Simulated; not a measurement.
**Density-of-states calculation, with input and output: CuAu (part 2 of 2)**

The same run, continued: CuAu (P1, 20 atoms in the cell); DFT r2SCAN, scalar-relativistic, plane waves, PAW, no spin polarisation; cutoff 500 eV, 3×4×4 k-mesh, Gaussian smearing of 0.1 eV. The structure was built on a prototype by a generator; it need not be a known phase. It belongs to a series of runs on one base structure; here: elements placed on the fcc lattice with like neighbours, relaxed.

Geometry of the input (Å; fractional positions):
```
-5.9114  3.7017  1.9820
5.8939  3.7320  -2.0950
-1.9363  -3.6278  -5.9914
Cu 0.1390  0.0279  0.6826
Cu 0.2537  0.7630  0.4996
Cu 0.5822  0.2069  0.7896
Cu 0.6542  0.5527  0.7089
Cu 0.7130  0.9023  0.5957
Cu 0.2795  0.0785  0.3998
Cu 0.8190  0.6196  0.3985
Cu 0.8496  0.9389  0.3079
Cu 0.5252  0.5244  0.0078
Cu 0.9407  0.6467  0.1056
Au 0.0410  0.3377  0.8984
Au 0.0845  0.6935  0.7822
Au 0.5465  0.8497  0.8770
Au 0.2103  0.3752  0.6047
Au 0.3878  0.4713  0.3218
Au 0.3955  0.8030  0.2028
Au 0.9938  0.9849  0.0091
Au 0.7243  0.2443  0.5035
Au 0.4520  0.1671  0.0825
Au 0.9123  0.3192  0.2170
```

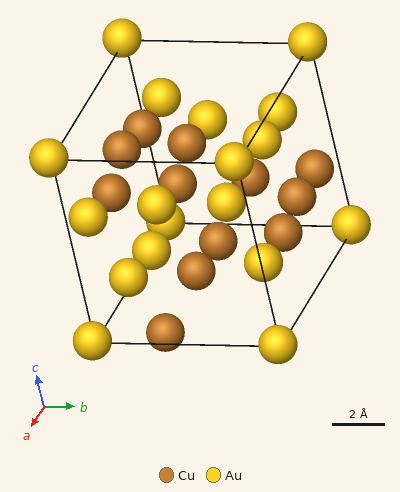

Fig. 1: The structure as given in the input (spheres-only view of the cell of the calculation, set on other vectors, seen at an oblique angle). An atom can appear more than once, as a periodic image.

## What the program printed, continued
```
  k-point 0: bands = ["-97.7267", "-97.7166", "-97.6984", "-97.6953", "-97.6881", "-97.6827", "-97.6661", "-97.6610", "-97.6580", "-97.6470", "-89.4566", "-89.4513", "-89.4294", "-89.4277", "-89.4212", "-89.3965", "-89.3930", "-89.3910", "-89.3653", "-89.3455", "-53.5789", "-53.5746", "-53.5683", "-53.5637", "-53.5572", "-53.5486", "-53.5466", "-53.5430", "-53.5412", "-53.5388", "-53.5336", "-53.5316", "-53.5285", "-53.5232", "-53.5212", "-53.5180", "-53.5155", "-53.5123", "-53.5058", "-53.5043",
      "-53.5029", "-53.4996", "-53.4975", "-53.4950", "-53.4914", "-53.4909", "-53.4880", "-53.4858", "-53.4730", "-53.4674", "-40.4095", "-40.3883", "-40.3733", "-40.3546", "-40.3513", "-40.3425", "-40.3332", "-40.3199", "-40.3114", "-40.3067", "-40.3041", "-40.2968", "-40.2837", "-40.2729", "-40.2662", "-40.2592", "-40.2522", "-40.2499", "-40.2416", "-40.2290", "-40.2207", "-40.2192", "-40.2144", "-40.2068", "-40.2003", "-40.1818", "-40.1703", "-40.1632", "-40.1562", "-40.1455",
      "8.5555", "11.2970", "11.3267", "11.4503", "11.5457", "11.6609", "11.7526", "11.7915", "11.8275", "11.9259", "11.9660", "12.0163", "12.1249", "12.1950", "12.2743", "12.4032", "12.4673", "12.4893", "12.5970", "12.6646", "12.8237", "12.8906", "12.9573", "12.9997", "13.0756", "13.1506", "13.1759", "13.1993", "13.3056", "13.3487", "13.4019", "13.5277", "13.5960", "13.7892", "13.8192", "13.9233", "13.9588", "13.9971", "14.0488", "14.0606",
      "14.1576", "14.2366", "14.2786", "14.3618", "14.3931", "14.4119", "14.5270", "14.5864", "14.6131", "14.7063", "14.7809", "14.7990", "14.8383", "14.9139", "14.9263", "15.0265", "15.0653", "15.0982", "15.1383", "15.1630", "15.2436", "15.3183", "15.4073", "15.4240", "15.4859", "15.5213", "15.5768", "15.6581", "15.6944", "15.7382", "15.7532", "15.7833", "15.7958", "15.8822", "15.9243", "15.9456", "15.9953", "16.0310", "16.0565", "16.1092",
      "16.1475", "16.2015", "16.2421", "16.2623", "16.2902", "16.3191", "16.3564", "16.4099", "16.4281", "16.4596", "16.4709", "16.5217", "16.6419", "16.6649", "16.7004", "16.7308", "16.7423", "16.7441", "16.7907", "16.8321", "16.8561", "16.8672", "16.8825", "16.8925", "16.9530", "17.2480", "17.3910", "17.4151", "17.4280", "17.4733", "17.5951", "17.6372", "17.7236", "20.0511", "20.1777", "20.3301", "20.4692", "20.8907", "24.1500", "24.2339"]
  k-point 1: bands = ["-97.7267", "-97.7166", "-97.6983", "-97.6953", "-97.6881", "-97.6827", "-97.6661", "-97.6610", "-97.6580", "-97.6470", "-89.4566", "-89.4513", "-89.4294", "-89.4277", "-89.4211", "-89.3965", "-89.3930", "-89.3911", "-89.3653", "-89.3455", "-53.5789", "-53.5747", "-53.5683", "-53.5638", "-53.5572", "-53.5487", "-53.5462", "-53.5430", "-53.5413", "-53.5396", "-53.5334", "-53.5319", "-53.5281", "-53.5229", "-53.5207", "-53.5180", "-53.5158", "-53.5126", "-53.5058", "-53.5042",
      "-53.5024", "-53.4998", "-53.4976", "-53.4952", "-53.4914", "-53.4909", "-53.4881", "-53.4859", "-53.4730", "-53.4674", "-40.4115", "-40.3903", "-40.3735", "-40.3551", "-40.3509", "-40.3450", "-40.3325", "-40.3227", "-40.3127", "-40.3074", "-40.3023", "-40.2863", "-40.2805", "-40.2727", "-40.2657", "-40.2595", "-40.2570", "-40.2474", "-40.2390", "-40.2326", "-40.2228", "-40.2169", "-40.2120", "-40.2046", "-40.1980", "-40.1820", "-40.1728", "-40.1641", "-40.1581", "-40.1489",
      "8.8394", "10.7937", "11.2733", "11.3719", "11.4899", "11.5699", "11.6242", "11.7570", "11.9515", "11.9832", "12.0231", "12.0489", "12.1905", "12.2298", "12.3002", "12.3867", "12.4373", "12.5076", "12.6078", "12.6374", "12.7252", "12.8405", "12.8738", "12.9625", "12.9916", "13.1059", "13.1933", "13.2368", "13.2891", "13.3514", "13.4617", "13.5159", "13.6120", "13.6743", "13.7602", "13.8167", "13.9104", "13.9224", "13.9833", "14.1119",
      "14.2208", "14.2439", "14.3326", "14.3592", "14.4181", "14.4544", "14.5670", "14.6080", "14.6632", "14.7272", "14.7853", "14.8482", "14.8705", "14.9076", "15.0182", "15.0411", "15.0897", "15.1716", "15.2162", "15.2421", "15.3472", "15.3875", "15.4338", "15.4909", "15.5353", "15.5694", "15.6301", "15.6899", "15.7087", "15.7571", "15.8185", "15.8577", "15.8662", "15.8929", "15.9252", "15.9751", "16.0022", "16.0234", "16.0759", "16.1277",
      "16.1642", "16.1904", "16.2143", "16.2632", "16.3106", "16.3510", "16.3874", "16.4049", "16.4328", "16.4665", "16.5070", "16.5231", "16.5468", "16.5966", "16.6085", "16.6265", "16.6434", "16.6669", "16.6836", "16.7336", "16.7769", "16.7934", "16.8237", "16.8994", "16.9471", "17.2823", "17.2846", "17.3224", "17.6100", "17.7322", "18.2314", "18.3333", "18.4677", "18.7376", "18.8990", "21.5663", "21.7476", "22.0129", "22.4823", "22.6448"]
  k-point 2: bands = ["-97.7267", "-97.7166", "-97.6983", "-97.6953", "-97.6881", "-97.6827", "-97.6661", "-97.6610", "-97.6580", "-97.6470", "-89.4566", "-89.4513", "-89.4294", "-89.4278", "-89.4211", "-89.3965", "-89.3929", "-89.3911", "-89.3653", "-89.3455", "-53.5789", "-53.5748", "-53.5684", "-53.5638", "-53.5571", "-53.5488", "-53.5458", "-53.5429", "-53.5412", "-53.5404", "-53.5333", "-53.5320", "-53.5275", "-53.5227", "-53.5199", "-53.5186", "-53.5159", "-53.5128", "-53.5059", "-53.5042",
      "-53.5017", "-53.5000", "-53.4976", "-53.4955", "-53.4914", "-53.4909", "-53.4882", "-53.4859", "-53.4731", "-53.4674", "-40.4134", "-40.3926", "-40.3729", "-40.3560", "-40.3513", "-40.3439", "-40.3320", "-40.3273", "-40.3132", "-40.3046", "-40.3022", "-40.2834", "-40.2760", "-40.2735", "-40.2639", "-40.2586", "-40.2551", "-40.2467", "-40.2434", "-40.2320", "-40.2232", "-40.2159", "-40.2076", "-40.2040", "-40.1950", "-40.1821", "-40.1765", "-40.1675", "-40.1595", "-40.1512",
      "9.5324", "9.7920", "11.2142", "11.3013", "11.5646", "11.6530", "11.6851", "11.7666", "11.8651", "11.9605", "11.9812", "12.0857", "12.1385", "12.2266", "12.2524", "12.3244", "12.4527", "12.5045", "12.5857", "12.6045", "12.6784", "12.8654", "12.8779", "12.9235", "13.0383", "13.1164", "13.1831", "13.2592", "13.3542", "13.4123", "13.4831", "13.5656", "13.6325", "13.6669", "13.7108", "13.7761", "13.8444", "13.9044", "13.9549", "14.0457",
      "14.2124", "14.2373", "14.2811", "14.3635", "14.4211", "14.4920", "14.5910", "14.6176", "14.6767", "14.7171", "14.7662", "14.8496", "14.9215", "14.9544", "15.0077", "15.0628", "15.1380", "15.1738", "15.2286", "15.2453", "15.3999", "15.4398", "15.4905", "15.5428", "15.5760", "15.6124", "15.6594", "15.7177", "15.7475", "15.7658", "15.8006", "15.8262", "15.8643", "15.8957", "15.9276", "15.9694", "15.9969", "16.0362", "16.0597", "16.1615",
      "16.1722", "16.2099", "16.2444", "16.2867", "16.3024", "16.3129", "16.3930", "16.4039", "16.4355", "16.4619", "16.4878", "16.5091", "16.5592", "16.6100", "16.6315", "16.6477", "16.7714", "16.8135", "16.8469", "16.8580", "16.8725", "16.8817", "16.9108", "16.9169", "16.9993", "17.0430", "17.0531", "17.0752", "17.5566", "17.7532", "17.8173", "17.9100", "19.8699", "19.9618", "20.4879", "20.5959", "20.6916", "20.7387", "21.6171", "22.1732"]
  k-point 25: bands = ["-97.7267", "-97.7166", "-97.6984", "-97.6953", "-97.6881", "-97.6827", "-97.6661", "-97.6610", "-97.6580", "-97.6470", "-89.4565", "-89.4514", "-89.4293", "-89.4277", "-89.4212", "-89.3966", "-89.3929", "-89.3910", "-89.3653", "-89.3455", "-53.5789", "-53.5747", "-53.5684", "-53.5637", "-53.5573", "-53.5487", "-53.5464", "-53.5429", "-53.5412", "-53.5393", "-53.5333", "-53.5319", "-53.5281", "-53.5231", "-53.5210", "-53.5180", "-53.5157", "-53.5126", "-53.5059", "-53.5042",
      "-53.5027", "-53.4997", "-53.4973", "-53.4944", "-53.4918", "-53.4909", "-53.4881", "-53.4860", "-53.4727", "-53.4679", "-40.4113", "-40.3995", "-40.3745", "-40.3567", "-40.3481", "-40.3413", "-40.3256", "-40.3223", "-40.3123", "-40.3091", "-40.2997", "-40.2870", "-40.2802", "-40.2718", "-40.2671", "-40.2625", "-40.2526", "-40.2454", "-40.2422", "-40.2314", "-40.2233", "-40.2170", "-40.2113", "-40.2051", "-40.1930", "-40.1844", "-40.1721", "-40.1667", "-40.1621", "-40.1487",
      "9.1592", "10.7863", "11.1922", "11.2778", "11.3909", "11.4863", "11.5845", "11.6769", "11.7842", "11.8823", "11.9527", "12.0202", "12.0727", "12.2020", "12.3100", "12.4190", "12.4893", "12.5612", "12.6034", "12.6418", "12.7371", "12.7852", "12.8647", "12.9697", "13.0108", "13.0755", "13.1335", "13.2150", "13.2853", "13.3598", "13.4876", "13.5224", "13.6320", "13.6615", "13.7231", "13.8375", "13.9026", "13.9532", "14.0963", "14.1520",
      "14.2312", "14.2760", "14.3246", "14.3595", "14.4507", "14.5057", "14.5524", "14.5800", "14.6430", "14.6808", "14.7559", "14.8217", "14.8839", "14.9281", "14.9860", "15.0265", "15.1530", "15.1770", "15.2537", "15.2970", "15.3708", "15.4207", "15.4787", "15.5559", "15.5884", "15.6024", "15.6562", "15.6838", "15.7241", "15.7359", "15.7552", "15.8455", "15.8584", "15.8697", "15.9122", "15.9482", "15.9820", "16.0092", "16.0526", "16.0783",
      "16.1158", "16.1523", "16.1955", "16.2495", "16.2709", "16.2910", "16.3502", "16.3702", "16.4123", "16.4678", "16.5042", "16.5244", "16.5637", "16.5856", "16.5962", "16.6189", "16.6378", "16.6724", "16.6973", "16.7265", "16.7425", "16.8040", "16.8110", "16.8846", "16.9028", "16.9912", "17.2274", "17.3759", "17.7761", "18.2462", "18.4202", "18.9878", "19.0328", "19.2130", "20.3481", "20.6708", "21.7322", "21.7613", "22.0500", "22.4278"]
--- Löwdin populations: 20 sites ---
  site symbol       q [e]
     0     Cu     18.7868
     1     Cu     18.7835
     2     Cu     18.7953
     3     Cu     18.7673
     4     Cu     18.7763
     5     Cu     18.7741
     6     Cu     18.7837
     7     Cu     18.7977
     8     Cu     18.7835
     9     Cu     18.7982
    10     Au     18.9065
    11     Au     18.8876
    12     Au     18.9267
    13     Au     18.9067
    14     Au     18.9042
    15     Au     18.9181
    16     Au     18.9015
    17     Au     18.8985
    18     Au     18.8905
    19     Au     18.9153
  spilling = 0.008153 (of n_electrons = 380.000000)
```

## File populations.tsv
```
# site	symbol	l	j	q
# orbitals = lowdin
# n_electrons = 380.000000
# spilling = 0.008153
0	Cu	0_3S	-	1.997128
0	Cu	0_4S	-	0.977791
0	Cu	1_3P	-	5.999190
0	Cu	2_3D	-	9.812728
1	Cu	0_3S	-	1.997478
1	Cu	0_4S	-	0.968554
1	Cu	1_3P	-	5.999271
1	Cu	2_3D	-	9.818184
2	Cu	0_3S	-	1.997411
2	Cu	0_4S	-	0.979992
2	Cu	1_3P	-	5.999256
2	Cu	2_3D	-	9.818670
3	Cu	0_3S	-	1.997399
3	Cu	0_4S	-	0.957771
3	Cu	1_3P	-	5.999303
3	Cu	2_3D	-	9.812850
4	Cu	0_3S	-	1.997523
4	Cu	0_4S	-	0.959566
4	Cu	1_3P	-	5.999303
4	Cu	2_3D	-	9.819951
5	Cu	0_3S	-	1.997328
5	Cu	0_4S	-	0.963287
5	Cu	1_3P	-	5.999252
5	Cu	2_3D	-	9.814266
6	Cu	0_3S	-	1.997123
6	Cu	0_4S	-	0.973960
6	Cu	1_3P	-	5.999195
6	Cu	2_3D	-	9.813398
7	Cu	0_3S	-	1.997365
7	Cu	0_4S	-	0.981088
7	Cu	1_3P	-	5.999197
7	Cu	2_3D	-	9.820085
8	Cu	0_3S	-	1.997522
8	Cu	0_4S	-	0.968703
8	Cu	1_3P	-	5.999276
8	Cu	2_3D	-	9.818043
9	Cu	0_3S	-	1.997333
9	Cu	0_4S	-	0.984348
9	Cu	1_3P	-	5.999227
9	Cu	2_3D	-	9.817298
10	Au	0_5S	-	1.993976
10	Au	0_6S	-	1.154444
10	Au	1_5P	-	5.998372
10	Au	2_5D	-	9.759716
11	Au	0_5S	-	1.992885
11	Au	0_6S	-	1.145315
11	Au	1_5P	-	5.998009
11	Au	2_5D	-	9.751360
12	Au	0_5S	-	1.993358
12	Au	0_6S	-	1.173697
12	Au	1_5P	-	5.998045
12	Au	2_5D	-	9.761596
13	Au	0_5S	-	1.992870
13	Au	0_6S	-	1.162843
13	Au	1_5P	-	5.997858
13	Au	2_5D	-	9.753096
14	Au	0_5S	-	1.993059
14	Au	0_6S	-	1.154065
14	Au	1_5P	-	5.997984
14	Au	2_5D	-	9.759084
15	Au	0_5S	-	1.993477
15	Au	0_6S	-	1.165309
15	Au	1_5P	-	5.998139
15	Au	2_5D	-	9.761137
16	Au	0_5S	-	1.992884
16	Au	0_6S	-	1.158661
16	Au	1_5P	-	5.998035
16	Au	2_5D	-	9.751870
17	Au	0_5S	-	1.992864
17	Au	0_6S	-	1.152987
17	Au	1_5P	-	5.997960
17	Au	2_5D	-	9.754655
18	Au	0_5S	-	1.993189
18	Au	0_6S	-	1.146215
18	Au	1_5P	-	5.998073
18	Au	2_5D	-	9.752975
19	Au	0_5S	-	1.993778
19	Au	0_6S	-	1.163412
19	Au	1_5P	-	5.998189
19	Au	2_5D	-	9.759932
```

## Results in brief

```json
{"quantity": "outcome", "value": "converged"}
{"quantity": "space group (tolerance 0.01 Å)", "value": "P1 (1)"}
{"quantity": "electrons treated", "value": "380"}
{"quantity": "free energy", "value": "−197947.2321 eV"}
{"quantity": "Fermi energy", "value": "18.467 eV"}
{"quantity": "gap on the k-point mesh", "value": "none (metallic)"}
{"quantity": "pressure", "value": "0.22 GPa"}
{"quantity": "largest force (length of the vector)", "value": "0.128 eV/Å"}
{"quantity": "hardware", "value": "4 threads of Arm Neoverse V2, 24 GiB of memory available, shared host"}
{"quantity": "wall time", "value": "3.3 min (CPU time 13 min)"}
{"quantity": "peak memory", "value": "3.1 GiB"}
```

## Notes

Spin–orbit coupling is left out, which matters for Au.
